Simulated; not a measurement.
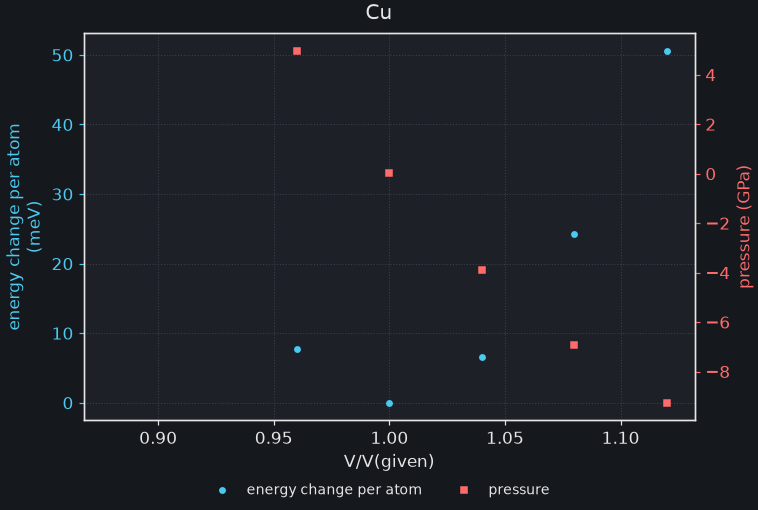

The picture above shows the energy change per atom and pressure against V/V(given) for Cu, space group P6/mmm (No. 191).

Starting cell:
```yaml
crystal:
  lattice:
    - [4.21103, 0.00000, 0.00000]
    - [-2.10552, 3.64686, 0.00000]
    - [0.00000, 0.00000, 2.52827]
  atoms:
    - { symbol: Cu, position: [0.00000, 0.00000, 0.00000] }
    - { symbol: Cu, position: [0.33333, 0.66667, 0.50000] }
    - { symbol: Cu, position: [0.66667, 0.33333, 0.50000] }
```

How it was computed, with an electronic-structure code: plane-wave DFT, scalar-relativistic PAW made under PBE with cores redone for the functional, no dispersion; the given relaxed cell is scaled uniformly, energy at zero smearing counts from the unscaled cell, pressure at the given Fermi-Dirac smearing is positive in compression. Level: BLYP, no spin polarisation.

| setting | value |
| --- | --- |
| wave cutoff | 420 eV |
| smearing width | 0.1 eV |
| k mesh | 10×10×14 |

V(given) is 12.94 Å³/atom.

The points at V/V(given) 0.88 and 0.92 are left out of the plot. What values does the calculation give there?

| V/V(given) | energy change per atom (meV) | pressure (GPa) |
| --- | --- | --- |
| 0.88 | 82.53 | 19.42 |
| 0.92 | 33.49 | 11.31 |

Timing: 7 timed runs behind this (BLYP equation of state; inputs of 3 atoms) took 3.5 to 5.7 s of wall time each (median 4.2 s), on 2 threads of Arm Neoverse V1. The hosts were shared, and the program was a development build.
